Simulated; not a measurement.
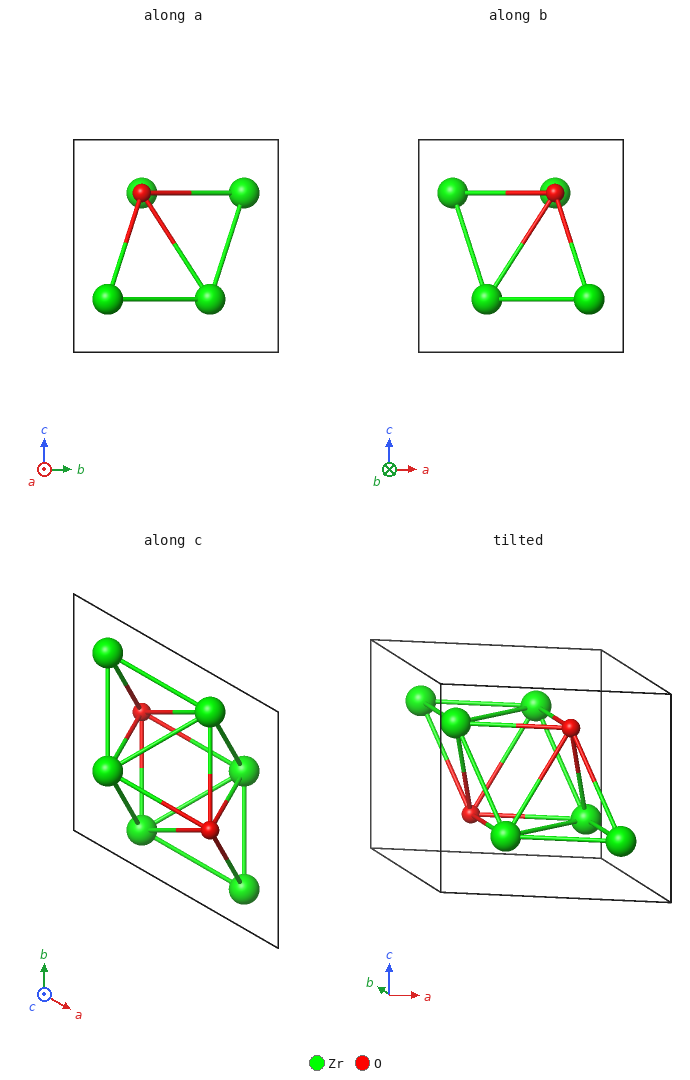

A ball-and-stick picture of a crystal structure, seen along the a axis, along the b axis, along the c axis and slightly off an axis. The conventional unit cell is drawn as a box.

Lattice parameters: a = 5.7339 Å, b = 5.7339 Å, c = 5.1576 Å, α = 90.000°, β = 90.000°, γ = 120.000°.

Q: Record the structure as a CIF in P1 with every atom of the cell.

A:
```cif
data_structure
_symmetry_space_group_name_H-M 'P 1'
_symmetry_Int_Tables_number 1
_cell_length_a 5.7339
_cell_length_b 5.7339
_cell_length_c 5.1576
_cell_angle_alpha 90.000
_cell_angle_beta 90.000
_cell_angle_gamma 120.000
_cell_volume 146.85
loop_
_atom_site_label
_atom_site_type_symbol
_atom_site_fract_x
_atom_site_fract_y
_atom_site_fract_z
_atom_site_occupancy
Zr1 Zr 0.8333 0.6665 0.2500 1
Zr2 Zr 0.1667 0.8333 0.7500 1
Zr3 Zr 0.3335 0.1667 0.2500 1
Zr4 Zr 0.1667 0.3335 0.7500 1
Zr5 Zr 0.8333 0.1667 0.2500 1
Zr6 Zr 0.6665 0.8333 0.7500 1
O1 O 0.3333 0.6667 0.2500 1
O2 O 0.6667 0.3333 0.7500 1
```

Its origin is a structure type filled with these elements by a generator (whether the compound takes this form wasn't checked). Cell shown after relaxation with DFT PBE, scalar-relativistic, plane waves, PAW.

The PBE cell relaxation behind this (8 atoms in its input) took 2 min of wall time on one thread of Arm Neoverse V2, with a peak memory of 0.5 GiB. The command was `dft run input.yaml --threads 1 --pin off --max-ram 2560MiB --backend cpu --events-out ev --progress --plain --runs-dir out`. The host was shared with other jobs. The program was a development build.
